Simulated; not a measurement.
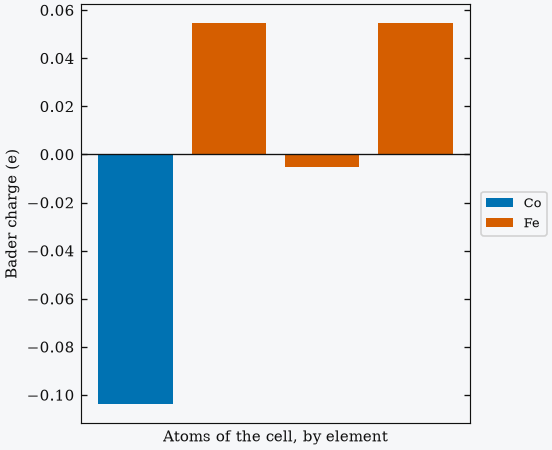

Bader charges of the atoms (positive: electrons lost).

System: Fe₃Co, space group Cmmm (No. 65), 4 atoms in the cell.

```
Fe Co
1.0
     1.41957   -2.01604    0.00000
     1.41957    2.01604    0.00000
     0.00000    0.00000    8.05829
Fe Co
3 1
Direct
  0.50000 0.50000 0.75191
  0.00000 0.00000 0.50000
  0.50000 0.50000 0.24809
  0.00000 0.00000 0.00000
```

DFT PBE, scalar-relativistic, plane waves, PAW, spin-polarised, 20×20×6 k mesh, 420 eV cutoff, Gaussian smearing of 0.1 eV.

**What are the charges by element?**

The Bader charges are Fe from −0.01 to +0.05 e and Co −0.10 e. Almost no charge moves between the elements.

The structure is an invented one, so it need not be a known or stable phase.

Timing: the run behind this (4 atoms in its input, 2 SCF iterations) took 31 s of wall time on 4 threads of Intel Xeon 6975P-C (Granite Rapids), with a peak memory of 1.5 GiB. The host was shared with other jobs. The program was a development build.
